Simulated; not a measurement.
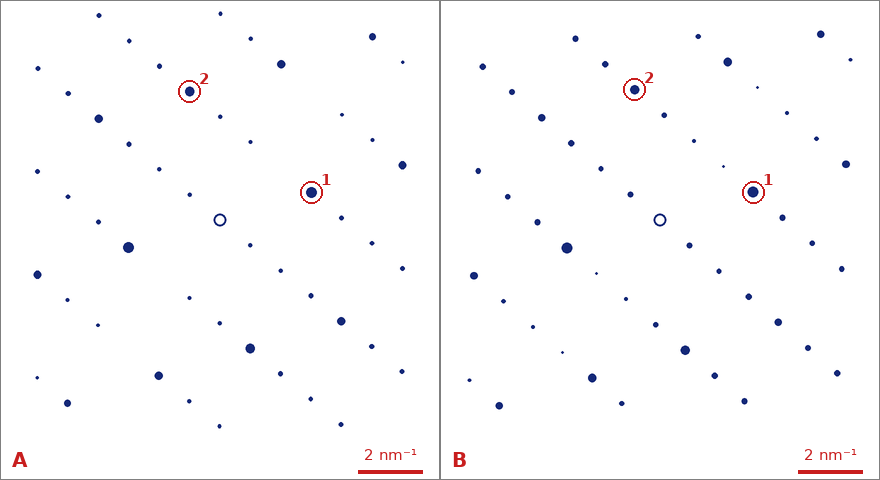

Kinematic electron diffraction patterns (200 kV, B = 0.5 Å², same scale) along [1-10] of the run's own cell, for the start and the end of one relaxation of TlBiTe2 with the program, DFT PBE, scalar-relativistic, plane waves, PAW. k mesh 10×10×10. The start is a known structure type, and the relaxation ends in the nearest stationary point of its symmetry, not necessarily the ground state. Spot 1 is -1 -1 -2 and spot 2 is 3 3 2 in both.

Start structure:

```
CELL_PARAMETERS angstrom
2.22278 1.28332 8.06953
-2.22278 1.28332 8.06953
0.00000 -2.56664 8.06953
ATOMIC_POSITIONS crystal
Tl 0.50000 0.50000 0.50000
Bi 0.00000 0.00000 0.00000
Te 0.26670 0.26670 0.26670
Te 0.73330 0.73330 0.73330
```

Which pattern belongs to the start structure, and which to the relaxed one?

Answer. B is the start: its cell gives d(1) = 3.248 Å, d(2) = 2.379 Å and an angle of 84.3°. A is the relaxed structure, with d(1) = 3.309 Å (+1.9 %), d(2) = 2.391 Å (+0.5 %) and 86.5°.

Name reflections whose intensity changes strongly on relaxation.

Answer. 3 3 3 goes from 11 to 3.6 % of the strongest spot; 2 2 3 goes from 8 to 2.9 % of the strongest spot; 4 4 3 goes from 8.1 to 3.4 % of the strongest spot.

Summarise the relaxation behind the change.

Answer. The volume changed by +5.2 % to 36.33 Å³ an atom; with the mean shift removed, the atoms moved by up to 0.18 Å relative to the cell (Te most); the space group stayed R-3m (No. 166); the free energy fell by 76 meV an atom. Relaxed cell: a = 8.413 Å, b = 8.413 Å, c = 8.413 Å, α = 31.62°, β = 31.62°, γ = 31.62°.

Time and hardware: the PBE cell relaxation behind this (4 atoms in its input) needed 1.8 min on 2 threads of Arm Neoverse V1, with a peak memory of 0.74 GiB. Command: `dft run input.yaml --threads 2 --pin off --max-ram 2662MiB --backend cpu --events-out ev --progress --plain --runs-dir out`. The host was shared, so the time is rough. The program was a development build.
